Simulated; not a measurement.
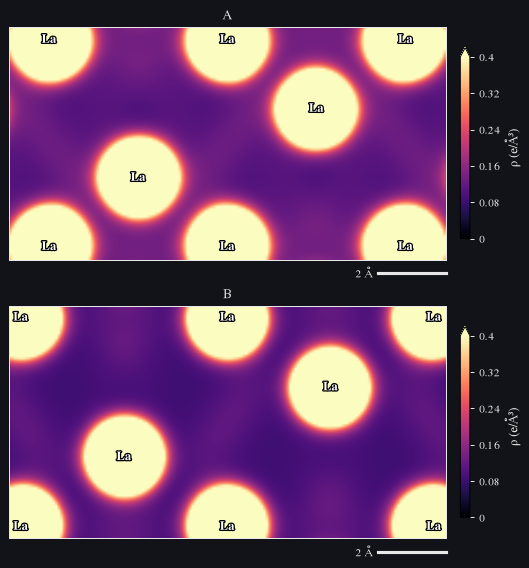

La. The valence electron density of two cells that differ in size and shape, on the (110) plane of each (indices in the axes of the calculation cell), at one length scale and on one colour scale; one has 28.9 and the other 34.2 Å³ an atom.

Level of theory: DFT PBEsol, scalar-relativistic, plane waves, PAW.

The larger cell:

```
La
1.0
     3.58800    0.00000    0.00000
    -1.79400    3.10730    0.00000
     0.00000    0.00000   12.27300
La
4
Direct
  0.00000 0.00000 0.00000
  0.00000 0.00000 0.50000
  0.33333 0.66667 0.25000
  0.66667 0.33333 0.75000
```

The smaller cell: a = 3.551 Å, b = 3.551 Å, c = 10.587 Å, α = 90.00°, β = 90.00°, γ = 120.00°.

Which is the denser cell? Describe the effect of the change.

Panel A is the smaller cell, by 15 % in volume. From the larger cell to the smaller, one La–La contact goes from 3.70 to 3.35 Å, and the density at its midpoint from 0.1 to 0.16 e/Å³; the pressure goes from 0.0 to 6 GPa.

Of two timed runs behind this (PBEsol single point; inputs of 4 atoms), the shorter needed 3.9 s of wall time and the longer 5.2 s, on 4 threads of Intel Xeon at 2.7 GHz. The hosts were shared, and the program was a development build.
